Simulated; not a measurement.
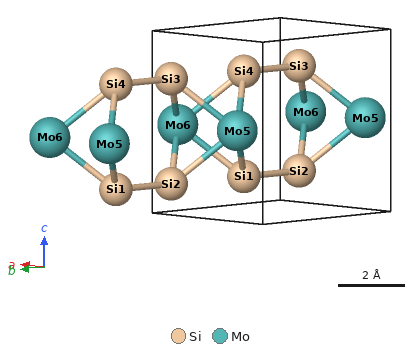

*The input geometry (ball-and-stick view of the cell of the calculation, repeated 1 × 2 × 1, seen at an oblique angle; atoms are numbered from 1 in the order of the input).*

## MoSi₂: band-structure calculation

MoSi₂ (Pmmm, 6 atoms in the cell), computed with DFT PBE, scalar-relativistic, plane waves, PAW, no spin polarisation.

The structure was made by a generator, so it may or may not be a known phase. Figures and captions count atoms from 1; the log counts them from 0 in places.

**What the program printed**
```
scf.n_extra_bands = 15 over 22 filled bands (N_el = 44.0): the run solves 37 bands
Engine: dft, aarch64-unknown-linux-gnu
Pseudopotentials: kind: paw
Pseudopotential: Si, paw, valence charge 4, recommended cutoff 420 eV (normal), Si.paw
Pseudopotential: Mo, paw, valence charge 14, recommended cutoff 420 eV (normal), Mo.paw
Functional definition: PBE
  parameter kappa = 0.804
  parameter beta = 0.06672455060314922
  exchange = pbe_x(kappa = kappa, mu = beta*pi^2/3)
  correlation = pbe_c(beta = beta)
Crystal: 6 atoms, lattice volume = 144.010 Å³
Basis set: ecut = 420 eV, 2783 PW (Γ), exchange–correlation on 64×80×80 points (8 copies of the dense FFT grid, shifted against one another)
Bands: 37, of which v1, the nominal top of the filled ones, is band 22 counted from 1 (21 counted from 0)
Symmetry: 8 space group operations
Space group: Pmmm (ITA 47), of the structure as read, at distance tolerance 5.2e-5 Å
k-points: 125 of 512
Non-local potential: Si, projectors of the file, l = 0: 2, l = 1: 2, l = 2: 2
Non-local potential: Mo, projectors of the file, l = 0: 3, l = 1: 2, l = 2: 2, l = 3: 1
PAW form: soft (Blöchl's): semilocal exchange-correlation on the pseudo side does not see the compensation charge
PAW one-centre angular grid: Si, 110 points (default); XC on 64 Gauss nodes
PAW one-centre angular grid: Mo, 590 points (default); XC on 64 Gauss nodes
Initial density: superposition of atomic densities (neutral atoms: chi_scale 0, normalization atom), corrected by the library's trained network
Initial wavefunctions: pseudopotential atomic-orbital guess
Functional: x = pbe(κ = 0.804, μ = 0.2195149727645171), c = pbe(β = 0.06672455060314922)
SCF iter   1: F=—  HF=-12449.936901 eV  |F-HF|=—  |Δ(HF+E_count)|=         —  Δρ=9.66e-3  dr2=1.72e-1  ethr=1.77e-3  ⟨swp⟩=6.1  Hψ=22151  notcnv=0  defer=188
preconditioner: auto → LDOS  [metal: Δε(μ)=0.002 eV  Ē_g=7.653 eV  σ=0.100 eV  W_gap=0.01  n_scr=26 (ndim 8)  ℏωp=16.4 eV  f_vac=0.065  D(μ)=3.37/eV (n_scr^D=18)  β→1.0]
SCF iter   2: F=—  HF=-12449.928034 eV  |F-HF|=—  |Δ(HF+E_count)|=   8.87e-3  Δρ=3.50e-3  dr2=3.11e-2  ethr=3.91e-4  ⟨swp⟩=2.0  Hψ=7622  notcnv=0  defer=797
SCF iter   3: F=—  HF=-12449.926080 eV  |F-HF|=—  |Δ(HF+E_count)|=   1.95e-3  Δρ=1.05e-3  dr2=3.02e-3  ethr=7.07e-5  ⟨swp⟩=2.0  Hψ=5601  notcnv=0  defer=797
SCF iter   4: F=—  HF=-12449.925573 eV  |F-HF|=—  |Δ(HF+E_count)|=   5.07e-4  Δρ=3.34e-4  dr2=2.30e-4  ethr=6.86e-6  ⟨swp⟩=2.1  Hψ=6043  notcnv=0  defer=797
SCF iter   5: F=—  HF=-12449.925596 eV  |F-HF|=—  |Δ(HF+E_count)|=   2.33e-5  Δρ=8.17e-5  dr2=7.23e-6  ethr=5.24e-7  ⟨swp⟩=2.0  Hψ=5490  notcnv=0  defer=797
SCF iter   6: F=—  HF=-12449.925679 eV  |F-HF|=—  |Δ(HF+E_count)|=   8.28e-5  Δρ=1.81e-5  dr2=4.03e-7  ethr=1.64e-8  ⟨swp⟩=2.1  Hψ=5623  notcnv=0  defer=768
SCF iter   7: F=-12449.925679 eV  HF=-12449.925679 eV  |F-HF|=1.20e-8  |Δ(HF+E_count)|=   5.89e-7  Δρ=3.27e-6  dr2=1.48e-8  ethr=2.27e-10  ⟨swp⟩=16.6  Hψ=36618  notcnv=0
SCF 1 converged in 7 iterations: F = -12449.925679 eV  dr2 = 1.48e-8
  greatest PAW one-centre occupation: 0.998 electrons in one spin orbital (limit 2), on the Mo atom at site 5 (counted from 0), in its partial waves of l = 0
NSCF: frozen V_eff on 172 k-points
NSCF: frozen V_eff on 216 k-points
SCF converged after 7 iterations
Free energy (F): -12449.925679 eV
Harris-Foulkes:  -12449.925679 eV  (|F-HF|=1.20e-8)
Internal energy: -12449.909294 eV  (E = F + TS)
E sigma→0 (E₀):  -12449.917487 eV
Entropy (-TS):   -0.016386 eV (-2.731 meV/atom)
Fermi energy:    6.577437 eV
--- Per-component energies (eV) ---
  E_band       = -463.411934
  E_kinetic    = 1044.738768
  E_local      = -4333.971968  (includes V_loc(G=0)·N_el)
  E_nonlocal   = 395.858886
  E_hartree    = 1685.005226
  E_xc         = -583.901613
  E_vxc        = -639.670899  (∫ρ·V_xc dr)
  E_paw        = -8455.141933  (= ΣΔE_a)
  E_vpaw       = -300.377496  (= ΣTr[D̂ρ^β])
  E_aug_tail   = 0.000093  (compensation charges beyond the density's cutoff)
  E_ewald      = -2202.496752
  E_smearing   = -0.016386  (= −TS)
  E_closure    = 0.000000  (closes the sum)
  Σ components = -12449.925679   (vs F -12449.925679, Δ=0.00e0)
--- Forces (eV/Å), atoms counted from 1 ---
  atom   1  Si     0.00000000    -0.00624741    -0.00006003
  atom   2  Si     0.00000000     0.00624741    -0.00006003
  atom   3  Si    -0.00000000     0.00624741     0.00006003
  atom   4  Si    -0.00000000    -0.00624741     0.00006003
  atom   5  Mo    -0.00061958     0.00000000    -0.00000000
  atom   6  Mo     0.00061958     0.00000000     0.00000000
  max |Σ_I F_I| component: 3.25e-19 eV/Å
--- Stress (GPa, compression-positive) ---
        0.023468      -0.000000      -0.000000
       -0.000000       0.035071      -0.000000
       -0.000000      -0.000000       0.014452
  P = ⅓ Tr σ = 0.0243 GPa (0.243 kbar)
--- Band table (eV; the first three rows and the last of 125) ---
  k-point 0: bands = ["-54.0757", "-53.4226", "-29.7953", "-28.0790", "-28.0740", "-27.5912", "-27.5853", "-26.4030", "-3.7361", "-0.2098", "-0.0316", "1.4611", "2.2937", "2.4887", "2.9931", "3.0224", "3.3018", "4.3199", "6.2572", "6.7125", "6.8571", "7.0548", "7.3381", "7.7330", "7.8679", "8.3566", "9.5234", "9.7902", "10.6812", "10.6856", "11.0544", "13.5345", "13.7052", "13.7851", "13.8090", "13.9579", "14.6066"]
  k-point 1: bands = ["-54.0757", "-53.4226", "-29.7953", "-28.0790", "-28.0740", "-27.5912", "-27.5853", "-26.4030", "-3.6801", "-0.4952", "0.0081", "1.5627", "2.1329", "2.4747", "2.8318", "3.4169", "3.6337", "4.3935", "6.1898", "6.2983", "6.6911", "7.1928", "7.2345", "7.5447", "8.0143", "8.4581", "9.7437", "9.9763", "10.6905", "10.8016", "11.3697", "12.6832", "13.2914", "13.3086", "13.7182", "13.9991", "14.6150"]
  k-point 2: bands = ["-54.0757", "-53.4226", "-29.7953", "-28.0790", "-28.0741", "-27.5912", "-27.5853", "-26.4030", "-3.5231", "-1.0491", "0.1223", "1.6581", "1.6948", "2.5560", "3.0060", "4.0099", "4.2923", "4.6124", "5.6165", "6.0555", "6.2895", "6.6946", "7.1751", "7.4974", "8.3660", "8.7401", "10.1721", "10.3087", "10.7094", "11.1963", "11.5575", "12.0425", "12.4773", "12.5025", "13.5768", "13.8276", "14.4799"]
  k-point 124: bands = ["-53.9685", "-53.5415", "-29.0500", "-27.9704", "-27.9643", "-27.7083", "-27.7035", "-27.3244", "-2.6001", "-1.0809", "-0.8997", "0.2658", "3.9150", "4.4917", "4.6257", "5.0051", "5.1724", "5.1751", "5.1810", "5.7908", "5.9705", "6.0744", "6.3959", "6.4657", "7.0698", "7.2714", "7.6102", "9.7437", "9.8947", "10.9346", "11.2457", "11.3145", "12.6471", "12.9000", "14.4362", "14.6693", "14.8907"]
--- Löwdin populations: 6 sites ---
  site symbol       q [e]
     0     Si      3.9832
     1     Si      3.9832
     2     Si      3.9832
     3     Si      3.9832
     4     Mo     13.8803
     5     Mo     13.8803
  spilling = 0.006972 (of n_electrons = 44.000000)
--- Bader charges: 6 sites ---
  site symbol  charge [e]  shift [e]
     0     Si     -0.0636     0.0014
     1     Si     -0.0636     0.0014
     2     Si     -0.0636     0.0014
     3     Si     -0.0636     0.0014
     4     Mo      0.1272     0.0028
     5     Mo      0.1272     0.0028
  estimated error of the sums over rays = 4.0e-4 e
```

**File bader_charges.tsv**
```
# site	symbol	x_ang	y_ang	z_ang	partial_charge_e	electrons	volume_ang3	relative_density_drop	shared_charge_e	partial_wave_shift_e
# quadrature_error_electrons = 4.0e-4
0	Si	2.3761	3.9068	1.1761	-0.06359	14.06359	24.32	-	-0.06359	0.00139
1	Si	2.3761	1.5491	1.1761	-0.06360	14.06360	24.32	-	-0.06360	0.00139
2	Si	2.3761	1.5491	4.3782	-0.06359	14.06359	24.32	-	-0.06359	0.00139
3	Si	2.3761	3.9068	4.3782	-0.06360	14.06360	24.32	-	-0.06360	0.00139
4	Mo	1.0947	0.0000	2.7772	0.12719	41.87281	23.37	-	0.12719	0.00278
5	Mo	3.6575	0.0000	2.7772	0.12718	41.87282	23.37	-	0.12718	0.00278
```

**File populations.tsv**
```
# site	symbol	l	j	q
# orbitals = lowdin
# n_electrons = 44.000000
# spilling = 0.006972
0	Si	0_3S	-	1.328403
0	Si	1_3P	-	2.654761
1	Si	0_3S	-	1.328403
1	Si	1_3P	-	2.654761
2	Si	0_3S	-	1.328403
2	Si	1_3P	-	2.654761
3	Si	0_3S	-	1.328403
3	Si	1_3P	-	2.654761
4	Mo	0_4S	-	1.933319
4	Mo	0_5S	-	0.513131
4	Mo	1_4P	-	5.950050
4	Mo	2_4D	-	5.483797
5	Mo	0_4S	-	1.933319
5	Mo	0_5S	-	0.513131
5	Mo	1_4P	-	5.950050
5	Mo	2_4D	-	5.483797
```

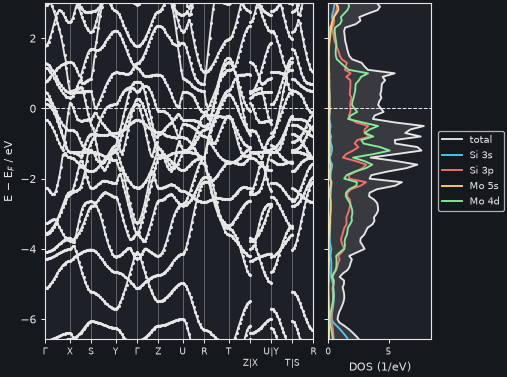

*Band structure along Γ–X–S–Y–Γ–Z–U–R–T–Z|X–U|Y–T|S–R and density of states (projected on Löwdin-orthogonalised atomic shells), with energies from the Fermi level.*

Bands cross the Fermi level: a metal at this level of theory.

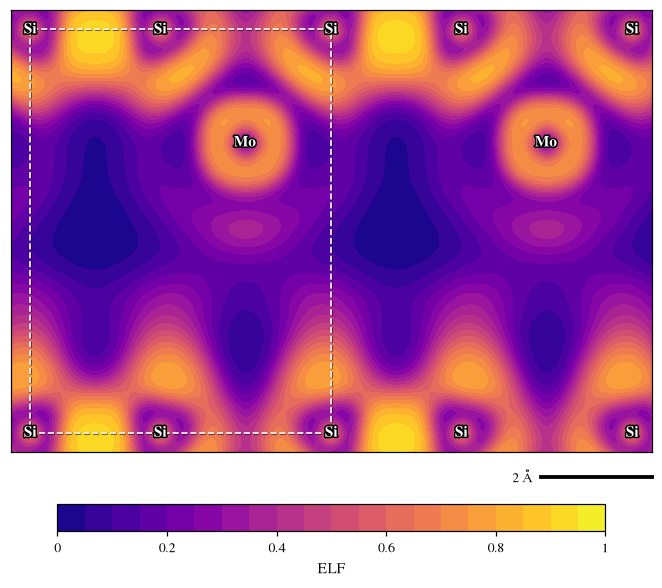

*Electron localisation function on the (101̄) plane of the conventional cell.*

Atoms in the plane: Si and Mo. Si–Si (2.36 Å): the ELF peaks at about 0.90 between the atoms, which marks a shared electron pair. Si–Mo (2.57 Å): the ELF is about 0.45 at the midpoint. The strong features right at Mo lie inside the PAW spheres (semicore, d or f shells) and say nothing about bonding. The fields are those of the smooth PAW valence density.

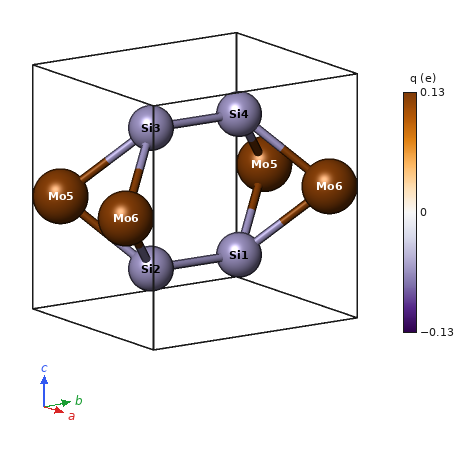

*Bader charges, as the colour of each atom (ball-and-stick view of the cell of the calculation, seen at an oblique angle; atoms are numbered from 1 in the order of the input).*

By element: Si −0.06 and Mo +0.13 e.

The run was set up as follows.

**The input**
```yaml
crystal:
  lattice:
    - [4.7522154444, 0.0, 0.0]
    - [0.0, 5.4558351803, 0.0]
    - [0.0, 0.0, 5.5543908331]
  atoms:
    - { symbol: Si, position: [0.5, 0.7160746156, 0.2117508966] }
    - { symbol: Si, position: [0.5, 0.2839253844, 0.2117508966] }
    - { symbol: Si, position: [0.5, 0.2839253844, 0.7882491034] }
    - { symbol: Si, position: [0.5, 0.7160746156, 0.7882491034] }
    - { symbol: Mo, position: [0.2303612087, 0.0, 0.5] }
    - { symbol: Mo, position: [0.7696387913, 0.0, 0.5] }
basis:
  ecutwfc: 420
kpoints:
  mp_grid: { grid: [8, 8, 8] }
  band_path:
    path:
      - [[0.0, 0.0, 0.0], [0.5, 0.0, 0.0], [0.5, 0.5, 0.0], [0.0, 0.5, 0.0], [0.0, 0.0, 0.0], [0.0, 0.0, 0.5], [0.5, 0.0, 0.5], [0.5, 0.5, 0.5], [0.0, 0.5, 0.5], [0.0, 0.0, 0.5]]
      - [[0.5, 0.0, 0.0], [0.5, 0.0, 0.5]]
      - [[0.0, 0.5, 0.0], [0.0, 0.5, 0.5]]
      - [[0.5, 0.5, 0.0], [0.5, 0.5, 0.5]]
    npoints: 14
hamiltonian:
  xc: pbe
scf:
  occupations: { method: gaussian, width: 0.1 }
  n_extra_bands: 15
output:
  forces: true
  stress: true
  eigenvalues: true
  populations: true
  dos: { projected: true, de: 0.02, nscf_kmesh: { grid: [10, 10, 10] } }
  bader: true
  write_density: true
  write_potential: true
  elf: true
  volumetric_format: npy
```

Launched with:
```bash
dft run input.yaml --threads 1 --pin off --max-ram 2560MiB --backend cpu --events-out ev --progress --plain --runs-dir out
```

**Key numbers**

```json
{"quantity": "outcome", "value": "converged"}
{"quantity": "space group (tolerance 0.01 Å)", "value": "Pmmm (47)"}
{"quantity": "electrons treated", "value": "44"}
{"quantity": "free energy", "value": "−12449.9257 eV"}
{"quantity": "Fermi energy", "value": "6.577 eV"}
{"quantity": "gap on the k-point mesh", "value": "none (metallic)"}
{"quantity": "pressure", "value": "0.02 GPa"}
{"quantity": "largest force (length of the vector)", "value": "0.006 eV/Å"}
{"quantity": "hardware", "value": "1 thread of Arm Neoverse V2, 256 GiB of memory available, shared host"}
{"quantity": "wall time", "value": "2.6 min"}
{"quantity": "peak memory", "value": "0.92 GiB"}
```
